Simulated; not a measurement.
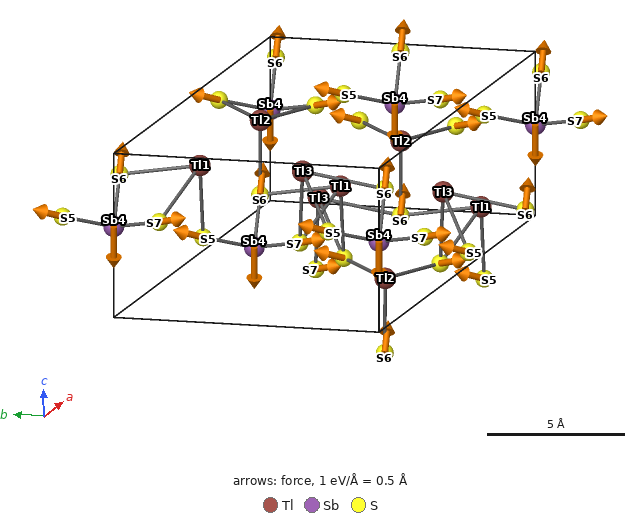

Starting geometry of a crystal of Tl$_{3}$SbS$_{3}$ (a generated structure, set up in R3m) with the computed forces as orange arrows. A ball-and-stick model of the conventional cell (3 times the calculation's cell), seen from a free direction. Lengths and directions refer to the drawn axes.

The calculation used an electronic-structure code, DFT, PAW plane waves, PBE.

Input
```yaml
crystal:
  lattice:
    - [6.107656, 0.0, 0.0]
    - [-1.670172, 5.874857, 0.0]
    - [-1.670172, -2.21117, 5.442859]
  atoms:
    - { symbol: Tl, position: [0.9957, 0.9957, 0.6088] }
    - { symbol: Tl, position: [0.6088, 0.9957, 0.9957] }
    - { symbol: Tl, position: [0.9957, 0.6088, 0.9957] }
    - { symbol: Sb, position: [0.4458, 0.4458, 0.4458] }
    - { symbol: S, position: [0.431, 0.431, 0.067] }
    - { symbol: S, position: [0.067, 0.431, 0.431] }
    - { symbol: S, position: [0.431, 0.067, 0.431] }
  symmetry: { tolerance: 0.0003 }
kpoints:
  mp_grid: { grid: [4, 4, 4], shift: [0, 0, 0] }
magnetization:
  spin_polarized: false
scf:
  occupations: { method: gaussian, width: 0.0107 }
hamiltonian:
  pseudopotentials: { kind: paw }
  xc: pbe
basis:
  ecutwfc: 420
output:
  forces: true
  stress: true
  eigenvalues: true
relax:
  max_steps: 40
  cell: {}
```

Run as
```bash
dft run input.yaml --threads 1 --pin off --max-ram 2560MiB --backend cpu --events-out ev --progress --plain --runs-dir out
```

**What follows when this structure is relaxed?**

It isn't relaxed: the largest force vector, on Sb4, is 3.63 eV/Å. The final displacements follow the starting forces only in part (cosine between the two patterns 0.50). After 7 accepted moves (8 points after the start) the energy has fallen by 116 meV per atom. The largest force component goes from 2.8 to 0.0015 eV/Å. Pressure: 5.88 GPa at the start and 0.00 GPa at the end. At 1 point the geometry stayed and the basis and grid were re-selected for the new cell (energy shift of 0.4 meV per atom at most each time). The largest moves relative to the cell, 0.20 Å, are those of S5, S6 and S7. S6 goes along [2 1 3]. Largest moves by element: S 0.20 Å, Tl 0.17 Å, Sb 0.04 Å. The drawn cell changes as follows: a = b 9.747 → 9.801 Å (+0.5 %), c 7.121 → 7.668 Å (+7.7 %); the volume changes by +8.9 %. Some distances before and after: Sb4–S5 2.266 → 2.469 Å, Tl1–S5 3.157 → 3.070 Å, Tl1–S6 3.105 → 3.054 Å. Among the angles between lasting bonds that change: S5–Tl2–S7 69.7° → 76.3°, Tl1–S7–Tl2 148.4° → 153.9°, Tl1–S7–Sb4 90.8° → 86.9°. The space group stays R3m (No. 160).

Cost: the run behind this (7 atoms in its input) needed 50 s of wall time on one thread of Intel Xeon 6975P-C (Granite Rapids), with a peak memory of 0.52 GiB. The host was shared with other jobs. The program was a development build.
